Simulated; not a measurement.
## Geometry relaxation of ScAlN2 (part 2 of 2)

The same run, continued: ScAlN2 (P3m1, 4 atoms in the cell); DFT, PBE, plane waves, PAW, no spin polarisation; cutoff 420 eV, 12×12×4 k-mesh, Fermi–Dirac smearing of 0.02 eV. The structure was built on a prototype by a generator; it need not be a known phase.

Geometry of the input (Å; fractional positions):
```
3.3069  0.0000  0.0000
-1.6534  2.8639  0.0000
0.0000  0.0000  5.4002
Al 0.3333  0.6667  0.0000
Sc 0.6667  0.3333  0.5000
N  0.3333  0.6667  0.3750
N  0.6667  0.3333  0.8750
```

The program's output, continued:
```
relax step   7: F+E_penalty+E_count = -3446.99139641 eV  Δ(F+E_penalty+E_count) = +1.146e-3 eV  max|allowed force component| = 2.566e-3 eV/Å  Δτ_max = 0.0000 Å  P = -0.053 GPa  Ω = 50.227 Å³  stress off target by 1.65e-1 GPa  SCF on the basis re-selected at this cell (its energy is not comparable with the rows above)  (6 SCF iters)
basis re-selected at this cell: Δ(F+E_penalty+E_count) = +1.146e-3 eV, ΔP = -0.037 GPa vs the last step (what re-selecting the basis moved, of the pressure what is left beyond the Pulay correction that the steps carried, after the strain that the cell walked since its last selection, with what the two solves' SCF thresholds leave and, on support functions, any second-order correction that the steps lacked; it is no measure of the basis error at this ecutwfc). The dense FFT grid was sized anew with the basis: this SCF ran on 24×24×36 points, the steps before it on 24×24×40, so part of this shift can come from that change (see relax.cell in the input reference). This SCF's stress stands 1.65e-1 GPa from its target on what of the cell is left free (relax.cell.stress_tol is 5.00e-2 GPa) and its largest allowed force component is 2.57e-3 eV/Å (relax.f_tol is 5.00e-3 eV/Å): not within both, so this SCF does not close the relaxation
Crystal: 4 atoms, lattice volume = 50.199 Å³
iter 1 solved again at ethr=1.12e-7 eV; its pass at ethr=3.10e-3 eV (dr2=2.69e-5 eV) is discarded
SCF iter   1: F=—  HF=-3446.991575 eV  |F-HF|=—  |Δ(HF+E_count)|=         —  Δρ=2.01e-4  dr2=2.55e-5  ethr=1.12e-7  ⟨swp⟩=2.0  Hψ=7268  notcnv=0
preconditioner: auto → none  [insulator: Δε(μ)=3.160 eV  Ē_g=9.505 eV  σ=0.020 eV  W_gap=1.00  n_scr=8 (ndim 8)  ℏωp=21.0 eV  f_vac=0.000  D(μ)=0.00/eV (n_scr^D=0)  ε∞_Penn≈5.9]
SCF iter   2: F=—  HF=-3446.991500 eV  |F-HF|=—  |Δ(HF+E_count)|=   7.53e-5  Δρ=7.75e-5  dr2=2.15e-6  ethr=1.06e-7  ⟨swp⟩=2.1  Hψ=1668  notcnv=0
SCF iter   3: F=—  HF=-3446.991500 eV  |F-HF|=—  |Δ(HF+E_count)|=   7.24e-8  Δρ=3.03e-5  dr2=2.88e-7  ethr=8.96e-9  ⟨swp⟩=2.2  Hψ=1519  notcnv=0
iter 4 did not close the SCF: its close was put off for the readings that it lacked (scf_convergence_deferred on its scf_iter line)
SCF iter   4: F=-3446.991500 eV  HF=-3446.991500 eV  |F-HF|=1.02e-8  |Δ(HF+E_count)|=   4.51e-8  Δρ=7.90e-6  dr2=3.03e-8  ethr=1.20e-9  ⟨swp⟩=2.0  Hψ=1522  notcnv=0
iter 5 did not close the SCF: its close was put off for the readings that it lacked (scf_convergence_deferred on its scf_iter line)
SCF iter   5: F=-3446.991500 eV  HF=-3446.991500 eV  |F-HF|=4.81e-10  |Δ(HF+E_count)|=   1.11e-9  Δρ=2.59e-6  dr2=1.59e-9  ethr=1.26e-10  ⟨swp⟩=2.0  Hψ=1518  notcnv=0
SCF iter   6: F=-3446.991500 eV  HF=-3446.991500 eV  |F-HF|=9.09e-12  |Δ(HF+E_count)|=  8.94e-10  Δρ=4.21e-7  dr2=4.96e-11  ethr=6.62e-12  ⟨swp⟩=1.9  Hψ=3050  notcnv=0
SCF 8 converged in 6 iterations: F = -3446.991500 eV  dr2 = 4.96e-11
relax step   8: F+E_penalty+E_count = -3446.99149974 eV  Δ(F+E_penalty+E_count) = -1.033e-4 eV  max|allowed force component| = 2.366e-3 eV/Å  Δτ_max = 0.0011 Å  P = +0.011 GPa  Ω = 50.199 Å³  energy of the carried Pulay correction = +6.799e-5 eV  (6 SCF iters, dr2 threshold 6.81e-8 eV, accepted)
iter 1 solved again at ethr=3.45e-8 eV; its pass at ethr=3.10e-3 eV (dr2=8.28e-6 eV) is discarded
SCF iter   1: F=—  HF=-3446.991489 eV  |F-HF|=—  |Δ(HF+E_count)|=         —  Δρ=1.27e-5  dr2=3.15e-8  ethr=3.45e-8  ⟨swp⟩=2.9  Hψ=8304  notcnv=0
preconditioner: auto → none  [insulator: Δε(μ)=3.155 eV  Ē_g=9.506 eV  σ=0.020 eV  W_gap=1.00  n_scr=8 (ndim 8)  ℏωp=21.0 eV  f_vac=0.000  D(μ)=0.00/eV (n_scr^D=0)  ε∞_Penn≈5.9]
SCF iter   2: F=—  HF=-3446.991419 eV  |F-HF|=—  |Δ(HF+E_count)|=   7.00e-5  Δρ=6.54e-6  dr2=1.78e-8  ethr=1.31e-10  ⟨swp⟩=3.2  Hψ=2329  notcnv=0
SCF iter   3: F=—  HF=-3446.991419 eV  |F-HF|=—  |Δ(HF+E_count)|=  7.22e-10  Δρ=4.48e-6  dr2=4.31e-9  ethr=7.41e-11  ⟨swp⟩=2.0  Hψ=1504  notcnv=0
SCF iter   4: F=—  HF=-3446.991419 eV  |F-HF|=—  |Δ(HF+E_count)|=   3.73e-9  Δρ=1.43e-6  dr2=7.79e-10  ethr=1.80e-11  ⟨swp⟩=2.4  Hψ=1544  notcnv=0
iter 5 did not close the SCF: its close was put off for the readings that it lacked (scf_convergence_deferred on its scf_iter line)
SCF iter   5: F=-3446.991419 eV  HF=-3446.991419 eV  |F-HF|=7.28e-12  |Δ(HF+E_count)|=  3.42e-10  Δρ=2.35e-7  dr2=2.22e-11  ethr=3.25e-12  ⟨swp⟩=2.0  Hψ=1541  notcnv=0
SCF iter   6: F=-3446.991419 eV  HF=-3446.991419 eV  |F-HF|=9.09e-13  |Δ(HF+E_count)|=  6.82e-12  Δρ=5.32e-8  dr2=9.16e-13  ethr=1.00e-12  ⟨swp⟩=3.0  Hψ=3527  notcnv=0
SCF 9 converged in 6 iterations: F = -3446.991419 eV  dr2 = 9.16e-13
relax step   9: F+E_penalty+E_count = -3446.99141900 eV  Δ(F+E_penalty+E_count) = +8.074e-5 eV  max|allowed force component| = 2.348e-3 eV/Å  Δτ_max = 0.0000 Å  P = +0.009 GPa  Ω = 50.199 Å³  stress off target by 2.46e-2 GPa  SCF on the basis re-selected at this cell (its energy is not comparable with the rows above)  (6 SCF iters)
```

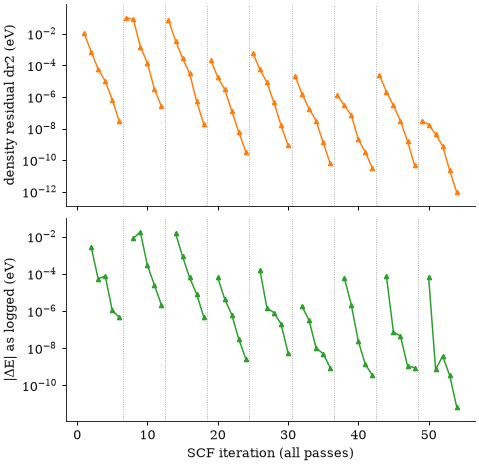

Figure 1. Convergence of the self-consistent field: density residual dr2 and size of the energy change against the SCF iteration. The dotted lines part the SCF passes of the relaxation: geometry steps, rejected trials and re-solves on a re-selected basis. The 9 passes take 6 iterations each, 54 in all.

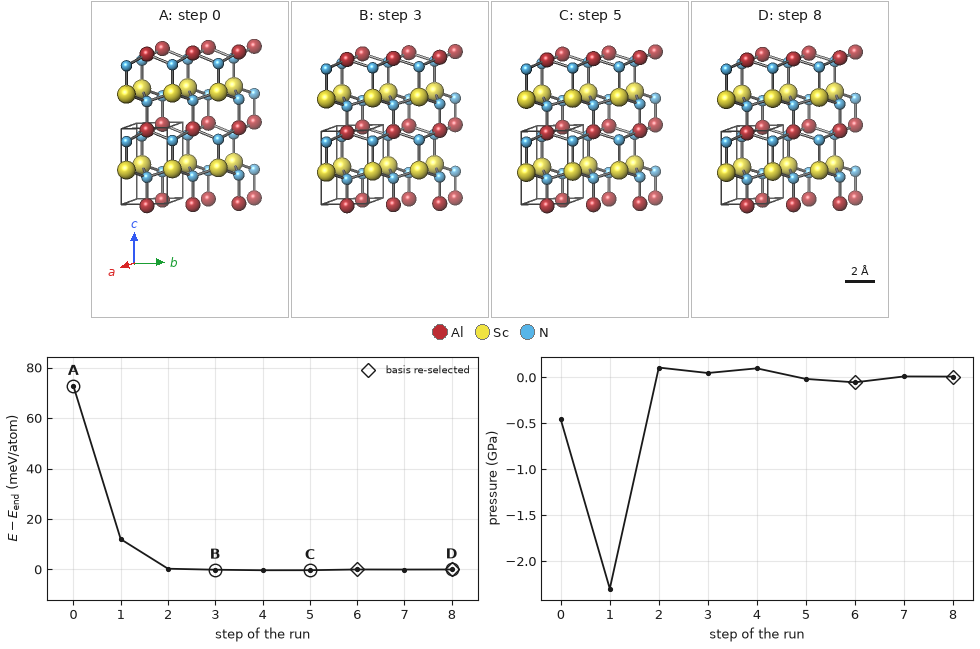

Figure 2. Frames of the relaxation (ball-and-stick view of the cell of the calculation, repeated 2 × 3 × 2, seen slightly off an axis) above the curves, on which the letters mark them (the first geometry is step 0 here and step 1 in the log).

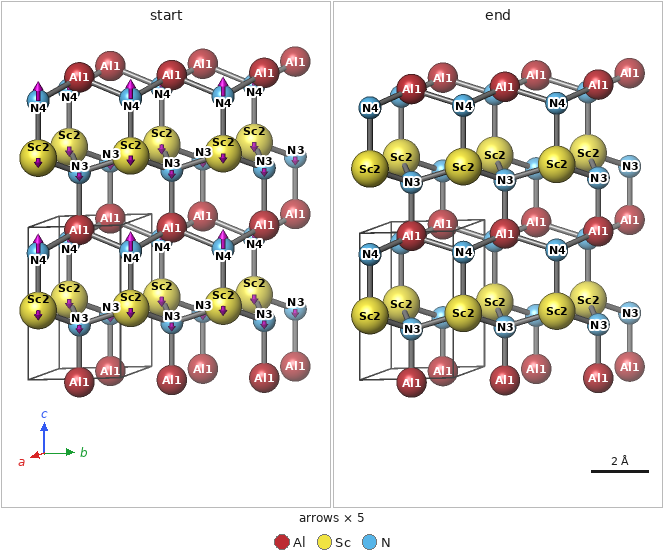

Figure 3. Before (left) and after (right) the relaxation, at one scale (ball-and-stick view of the cell of the calculation, repeated 2 × 3 × 2, seen slightly off an axis). The pink arrows give the displacements (without the part carried along by the change of the cell), magnified 5 times. N4 moves most relative to the cell: 0.14 Å. Largest moves by element: N 0.14 Å, Sc 0.07 Å, Al 0.01 Å. The drawn cell changes as follows: a = b 3.307 → 3.339 Å (+1.0 %), c 5.400 → 5.198 Å (−3.7 %); the volume changes by −1.8 %. Among the contacts that change: Sc2–N4 2.025 → 2.163 Å, Al1–N3 2.025 → 1.893 Å, Al1–N4 2.025 → 1.992 Å, Sc2–N3 2.025 → 2.032 Å. Among the angles that change: N3–Al1–N4 109.5° → 104.6°, Al1–N4–Sc2 109.5° → 104.6°, Al1–N4–Al1 109.5° → 113.9°. The space group stays P3m1 (No. 156). After 6 geometry steps the energy has fallen by 72.8 meV per atom. Largest force component: 2.5 eV/Å at the start, 0.0023 eV/Å at the end. The pressure goes from −0.46 to 0.01 GPa. The energy change given includes the shifts at the re-selections in mid-walk, which come without any move. A last SCF at the same geometry on a re-selected plane-wave basis shifts the energy by +0.0 meV per atom. (Atoms are counted from 1 in the order of the input.)

```
basis re-selected at this cell: Δ(F+E_penalty+E_count) = +8.074e-5 eV, ΔP = -0.002 GPa vs the last step (what re-selecting the basis moved, of the pressure what is left beyond the Pulay correction that the steps carried, after the strain that the cell walked since its last selection, with what the two solves' SCF thresholds leave and, on support functions, any second-order correction that the steps lacked; it is no measure of the basis error at this ecutwfc). This SCF's stress stands 2.46e-2 GPa from its target on what of the cell is left free (relax.cell.stress_tol is 5.00e-2 GPa) and its largest allowed force component is 2.35e-3 eV/Å (relax.f_tol is 5.00e-3 eV/Å): within both
SCF converged after 6 iterations
Free energy (F): -3446.991419 eV
Harris-Foulkes:  -3446.991419 eV  (|F-HF|=9.09e-13)
Internal energy: -3446.991419 eV  (E = F + TS)
E sigma→0 (E₀):  -3446.991419 eV
Fermi energy:    9.233774 eV
--- Per-component energies (eV) ---
  E_band       = -134.309367
  E_kinetic    = 552.227629
  E_local      = -1407.082363  (includes V_loc(G=0)·N_el)
  E_nonlocal   = 181.263922
  E_hartree    = 505.735762
  E_xc         = -267.530989
  E_vxc        = -315.228728  (∫ρ·V_xc dr)
  E_paw        = -1676.792196  (= ΣΔE_a)
  E_vpaw       = -156.961535  (= ΣTr[D̂ρ^β])
  E_aug_tail   = 0.000198  (compensation charges beyond the density's cutoff)
  E_ewald      = -1334.813382
  E_smearing   = -0.000000  (= −TS)
  E_closure    = -0.000000  (closes the sum)
  Σ components = -3446.991419   (vs F -3446.991419, Δ=0.00e0)
--- Forces (eV/Å), atoms counted from 1 ---
  atom   1  Al     0.00000000    -0.00000000     0.00235542
  atom   2  Sc    -0.00000000     0.00000000    -0.00090571
  atom   3  N     -0.00000000     0.00000000    -0.00009876
  atom   4  N      0.00000000     0.00000000    -0.00131941
  max |Σ_I F_I| component: 3.15e-5 eV/Å
--- Stress (GPa, compression-positive) ---
        0.024560      -0.000000       0.000000
       -0.000000       0.024560      -0.000000
        0.000000      -0.000000      -0.021118
  P = ⅓ Tr σ = 0.0093 GPa (0.093 kbar)
--- Relaxed structure (7 steps of the walk, 7 accepted, 2 SCFs on fresh bases) ---
  F+E_penalty+E_count = -3446.99141900 eV   max|allowed force component| = 2.348e-3 eV/Å   (the final SCF, on the basis selected at the relaxed cell)
  cell:  # Å, volume = 50.1993 Å³
    - [3.339422732552007, -9.150965993155505e-34, 1.944580273545545e-33]
    - [-1.6697113662760035, 2.892024920365285, -2.1610354896587968e-33]
    - [3.175499586672126e-33, -2.241529120003854e-33, 5.197853689103117]
  atoms:
    - { symbol: Al, position: [0.33333333333333326, 0.6666666666666666, -0.00124645746023276] }
    - { symbol: Sc, position: [0.6666666666666666, 0.3333333333333333, 0.48608217885945043] }
    - { symbol: N, position: [0.33333333333333326, 0.6666666666666666, 0.36286460797266423] }
    - { symbol: N, position: [0.6666666666666666, 0.3333333333333333, 0.9022996706281181] }
```

Trajectory as extended XYZ (Å, eV, eV/Å), 9 frames, from step=1 to step=9:
```
4
Lattice="3.3069 0.0000 0.0000 -1.6534 2.8639 0.0000 0.0000 0.0000 5.4002" Properties=species:S:1:pos:R:3:forces:R:3 step=1 energy=-3446.70049 pressure_GPa=-0.46
Al    0.0000    1.9092    0.0000    0.0000   0.0000   0.2990
Sc    1.6534    0.9546    2.7001    0.0000   0.0000  -0.9964
N     0.0000    1.9092    2.0251    0.0000   0.0000  -1.8395
N     1.6534    0.9546    4.7251    0.0000   0.0000   2.5369
4
Lattice="3.3471 0.0000 0.0000 -1.6736 2.8987 0.0000 0.0000 0.0000 5.2579" Properties=species:S:1:pos:R:3:forces:R:3 step=2 energy=-3446.94329 pressure_GPa=-2.30
Al    0.0000    1.9325   -0.0215    0.0000   0.0000   0.5832
Sc    1.6736    0.9662    2.6008    0.0000   0.0000  -0.7865
N     0.0000    1.9325    1.9251    0.0000   0.0000  -0.5205
N     1.6736    0.9662    4.6968    0.0000   0.0000   0.7234
4
Lattice="3.3371 0.0000 0.0000 -1.6685 2.8900 0.0000 0.0000 0.0000 5.2083" Properties=species:S:1:pos:R:3:forces:R:3 step=3 energy=-3446.99020 pressure_GPa=0.11
Al    0.0000    1.9267    0.0018    0.0000   0.0000  -0.1585
Sc    1.6685    0.9633    2.5426    0.0000   0.0000  -0.1317
N     0.0000    1.9267    1.8832    0.0000   0.0000   0.1244
N     1.6685    0.9633    4.6868    0.0000   0.0000   0.1658
4
Lattice="3.3356 0.0000 0.0000 -1.6678 2.8887 0.0000 0.0000 0.0000 5.2131" Properties=species:S:1:pos:R:3:forces:R:3 step=4 energy=-3446.99181 pressure_GPa=0.05
Al    0.0000    1.9258   -0.0013    0.0000   0.0000  -0.0730
Sc    1.6678    0.9629    2.5423    0.0000   0.0000  -0.0777
N     0.0000    1.9258    1.8862    0.0000   0.0000   0.0664
N     1.6678    0.9629    4.6958    0.0000   0.0000   0.0843
4
Lattice="3.3379 0.0000 0.0000 -1.6689 2.8907 0.0000 0.0000 0.0000 5.2017" Properties=species:S:1:pos:R:3:forces:R:3 step=5 energy=-3446.99261 pressure_GPa=0.10
Al    0.0000    1.9271   -0.0060    0.0000   0.0000   0.0040
Sc    1.6689    0.9636    2.5294    0.0000   0.0000   0.0018
N     0.0000    1.9271    1.8874    0.0000   0.0000  -0.0184
N     1.6689    0.9636    4.6921    0.0000   0.0000   0.0126
4
Lattice="3.3384 0.0000 0.0000 -1.6692 2.8911 0.0000 0.0000 0.0000 5.2040" Properties=species:S:1:pos:R:3:forces:R:3 step=6 energy=-3446.99254 pressure_GPa=-0.02
Al    0.0000    1.9274   -0.0056    0.0000   0.0000  -0.0022
Sc    1.6692    0.9637    2.5306    0.0000   0.0000   0.0022
N     0.0000    1.9274    1.8873    0.0000   0.0000   0.0012
N     1.6692    0.9637    4.6947    0.0000   0.0000  -0.0011
4
Lattice="3.3384 0.0000 0.0000 -1.6692 2.8911 0.0000 0.0000 0.0000 5.2040" Properties=species:S:1:pos:R:3:forces:R:3 step=7 energy=-3446.99140 pressure_GPa=-0.05
Al    0.0000    1.9274   -0.0056    0.0000   0.0000  -0.0026
Sc    1.6692    0.9637    2.5306    0.0000   0.0000   0.0016
N     0.0000    1.9274    1.8873    0.0000   0.0000   0.0016
N     1.6692    0.9637    4.6947    0.0000   0.0000  -0.0006
4
Lattice="3.3394 0.0000 0.0000 -1.6697 2.8920 0.0000 0.0000 0.0000 5.1979" Properties=species:S:1:pos:R:3:forces:R:3 step=8 energy=-3446.99150 pressure_GPa=0.01
Al    0.0000    1.9280   -0.0065    0.0000   0.0000   0.0024
Sc    1.6697    0.9640    2.5266    0.0000   0.0000  -0.0009
N     0.0000    1.9280    1.8861    0.0000   0.0000  -0.0001
N     1.6697    0.9640    4.6900    0.0000   0.0000  -0.0014
4
Lattice="3.3394 0.0000 0.0000 -1.6697 2.8920 0.0000 0.0000 0.0000 5.1979" Properties=species:S:1:pos:R:3:forces:R:3 step=9 energy=-3446.99142 pressure_GPa=0.01
Al    0.0000    1.9280   -0.0065    0.0000   0.0000   0.0024
Sc    1.6697    0.9640    2.5266    0.0000   0.0000  -0.0009
N     0.0000    1.9280    1.8861    0.0000   0.0000  -0.0001
N     1.6697    0.9640    4.6900    0.0000   0.0000  -0.0013
```

Cost: the PBE relaxation behind this (4 atoms in its input) took 20 s of wall time on 2 threads of Arm Neoverse V2, with a peak memory of 0.38 GiB. Command: `dft run input.yaml --threads 2 --pin off --max-ram 2211MiB --backend cpu --events-out ev --progress --plain --runs-dir out`. The host was shared with other jobs. The program was a development build.
